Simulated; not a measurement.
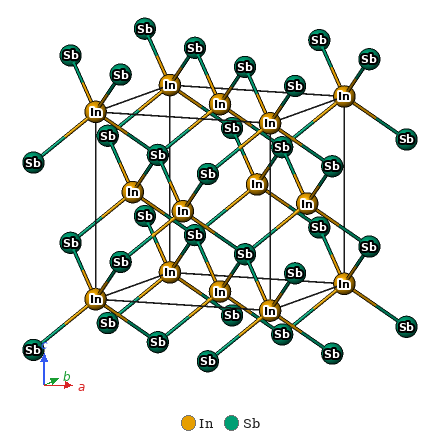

InSb (space group F-43m, No. 216): the geometry relaxed with DFT, PBEsol, plane waves, PAW; the starting structure was generated, so it need not be a known form of this composition.

Bonds are taken as In–Sb below 3.2 Å. The graph is simplified in the usual way: terminal and isolated atoms are pruned, two-connected atoms become edges.

> What kind of net remains, and which atoms are its nodes?

A uninodal 4-connected, three-periodic net: In and Sb are 4-connected nodes.

> Which named net is it?

It is the dia net, known from diamond, zinc blende and cristobalite.

> Is the net interpenetrated?

It is a single net, without interpenetration.

> Give the first six terms of the coordination sequence (nodes one, two, three … edges away).

In and Sb: 4, 12, 24, 42, 64, 92.

The PBEsol relaxation behind this (2 atoms in its input) took 2.4 s on 2 threads of AMD EPYC 9R45 (Zen 5), with a peak memory of 0.38 GiB. The host was shared, and the program was a development build.
